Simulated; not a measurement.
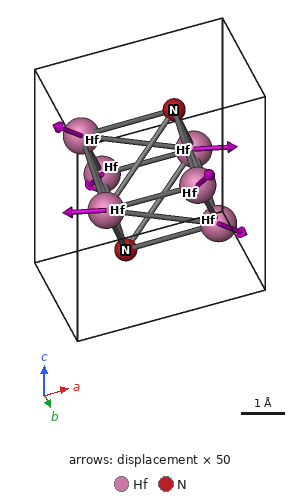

A relaxation of solid Hf₃N (built on the Ni3Sn (D0_19)_194 type). The starting structure is drawn; purple arrows show the displacements (the part carried along by the change of the cell is left out), magnified 50 times.

A ball-and-stick model of the cell of the calculation, seen from a free direction.

Case: Ni3Sn (D0_19) type (P6_3/mmc, No. 194).

Method: DFT PBE, scalar-relativistic, plane waves, PAW. Set-up: plane-wave cutoff 420 eV; k-point mesh 6 × 6 × 8; occupations gaussian; smearing width 0.1 eV; no spin polarisation; cell and atoms relaxed; force threshold 0.01 eV/Å; at most 80 steps.

Q: What did the optimiser do to the structure, and how much energy did it gain?

A: The largest moves relative to the cell, 0.021 Å, are those of Hf atoms. N stays in place. Cell: a = b 5.803 → 5.745 Å (−1.0 %), c 4.839 → 4.927 Å (+1.8 %). Volume −0.2 %. Among the contacts that change: Hf–Hf 2.972 → 2.906 Å, Hf–N 2.920 → 2.959 Å, Hf–N 2.902 → 2.872 Å, Hf–Hf 2.966 → 2.981 Å. The space group stays P6_3/mmc (No. 194). The energy falls by 3.9 meV per atom in 4 accepted moves (6 points after the start). The largest force component goes from 0.36 to 0.00036 eV/Å. The pressure goes from −0.34 to 0.00 GPa. The line search rejected the trial step at point 1 of the run, counted from 0. At 1 point the geometry stayed and the basis and grid were re-selected for the new cell (energy shift of less than 0.05 meV per atom at most each time). Cost: 2.2 min on 1 thread of Intel(R) Xeon(R) 6975P-C (Granite Rapids), with other jobs on the host, peak memory 0.7 GiB.
